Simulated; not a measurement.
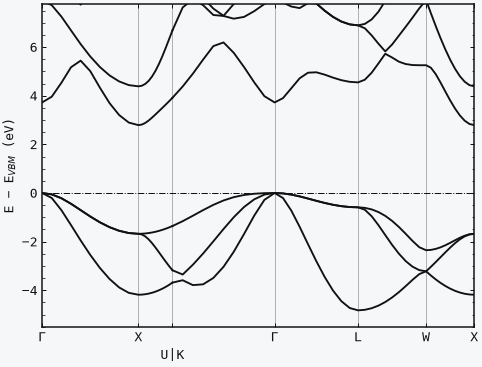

What does this figure show?

Band structure of MgS, space group Fm-3m (No. 225), 2 atoms in the cell, rocksalt type. Method: DFT, PBE, plane waves, PAW, no spin polarisation, 8×8×8 k mesh, 420 eV cutoff, Fermi-Dirac smearing of 0.02 eV. Energies are counted from the top of the valence band.

The bands leave a gap. The gap along this path is 2.79 eV and indirect, from the valence-band top at Γ to the conduction-band bottom at X; the smallest direct gap is 3.72 eV, at Γ. Three bands meet at the valence-band top at Γ: it is triply degenerate (spin aside). The top valence band spans 2.4 eV and the lowest conduction band 3.4 eV. The direct gaps are 5.14 eV at L, 7.61 eV at W and 4.47 eV at X.

Run time: the PBE band structure behind this (2 atoms in its input) needed 1.1 s of wall time on 2 threads of Intel Xeon Platinum 8259CL (Skylake/Cascade Lake), with a peak memory of 0.35 GiB. The host was shared with other jobs. The program was a development build.
